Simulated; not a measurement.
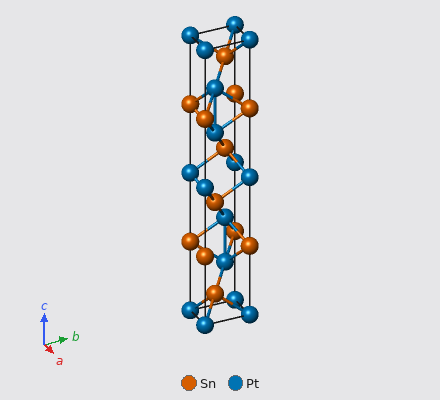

SnPt (P6_3/mmc, No. 194): the geometry relaxed with the program, DFT PBE, scalar-relativistic, plane waves, PAW; the starting structure was generated, so it need not be a known form of this composition.

```cif
data_structure
_symmetry_space_group_name_H-M 'P6_3/mmc'
_symmetry_Int_Tables_number 194
_cell_length_a 3.9987
_cell_length_b 3.9987
_cell_length_c 18.3378
_cell_angle_alpha 90.000
_cell_angle_beta 90.000
_cell_angle_gamma 120.000
_cell_volume 253.93
loop_
_atom_site_label
_atom_site_type_symbol
_atom_site_symmetry_multiplicity
_atom_site_Wyckoff_symbol
_atom_site_fract_x
_atom_site_fract_y
_atom_site_fract_z
_atom_site_occupancy
Sn1 Sn 2 b 0.00000 0.00000 0.75000 1
Pt1 Pt 4 f 0.66667 0.33333 0.83108 1
Sn2 Sn 4 f 0.33333 0.66667 0.91657 1
Pt2 Pt 2 a 0.00000 0.00000 0.00000 1
```

> What will an integrated-DPC-like image along [310] show? Simulated as the projected potential of neutral atoms (B = 0.3 Å²) blurred by a 0.67 Å probe, the thin-sample limit of integrated differential phase contrast. Shot noise was added.

The columns repeat on a rectangular net of 1.31 × 18.34 Å (plane group p2mg). The brightest columns hold 1 Pt per repeat; in falling brightness follow 1 Sn (about 80 %). Brightness is counted from the darkest point of the image. The shortest distance between visible columns is 1.31 Å in projection. Along the beam the structure repeats every 10.58 Å (by the cell; the image doesn't show it).

```csv
column,atoms along the beam per repeat,peak brightness
Pt,1 Pt,100 %
Sn,1 Sn,80 %
```

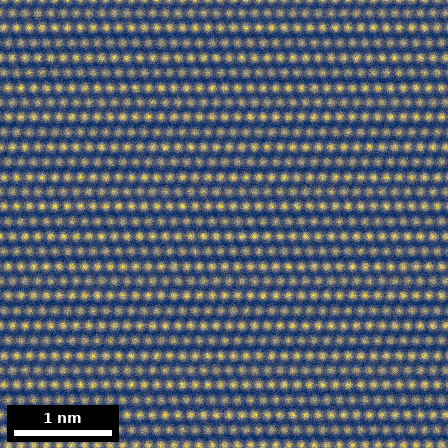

The simulated image.

The PBE cell relaxation behind this (12 atoms in its input) needed 8.6 min on one thread of Arm Neoverse V1, with a peak memory of 1 GiB. The command was `dft run input.yaml --threads 1 --pin off --max-ram 2560MiB --backend cpu --events-out ev --progress --plain --runs-dir out`. The host was shared with other jobs. The program was a development build.
